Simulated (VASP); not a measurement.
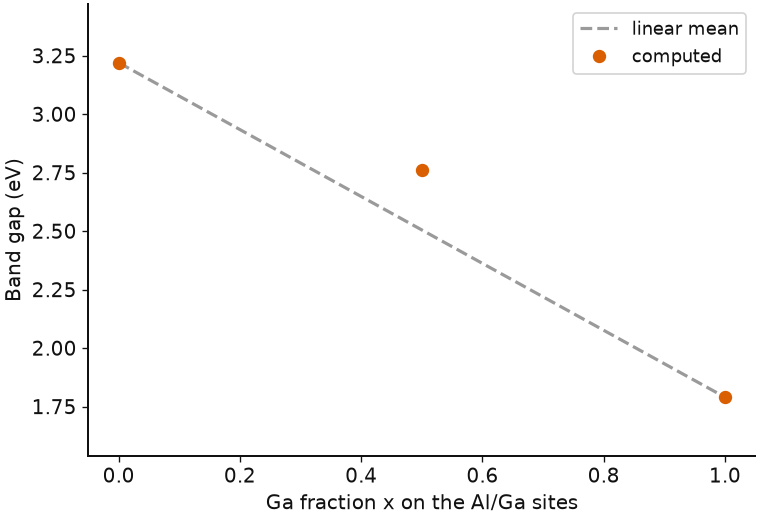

Band gap against composition for ordered alloys between AlN (x = 0) and GaN (x = 1) on the zincblende lattice, each cell relaxed with r2SCAN. Gaps are the smallest over the k points computed, and direct or indirect in the zone of each ordered cell. Level of theory: LDA, VASP PAW recommended LDA set, no spin polarisation, no spin-orbit coupling; code VASP.

How large is the bowing?

With b = (linear mean − gap)/[x(1 − x)], the cells give −1.0 eV for AlGaN2 (CuPt order).

```
  cell     x  atoms       space group  volume (Å³/atom)  gap (eV)      kind
   AlN  0.00      2             F-43m             10.43      3.22  indirect
AlGaN2  0.50      4  R3m (CuPt order)             10.90      2.76    direct
   GaN  1.00      2             F-43m             11.37      1.79    direct
```

The end compounds differ in kind (AlN indirect, GaN direct), so a band edge changes place along the series and b mixes that crossover with true bowing. The end compounds differ by 2.9 % in lattice parameter (cube root of the volume). Small ordered cells aren't random alloys; their gaps depend on the ordering. LDA, GGA and most meta-GGA functionals understate gaps. The usual form of AlN is wurtzite. AlGaN2: the cell was built by a generator and needn't be a form met in nature. The usual form of GaN is wurtzite.

Cost: one of the runs behind this, the LDA single point (4 atoms in its input), took 4.6 min on one MPI rank of Intel Xeon Platinum 8488C. Launch command: `mpirun -np 1 vasp_std`. The host was shared, so the time is rough.
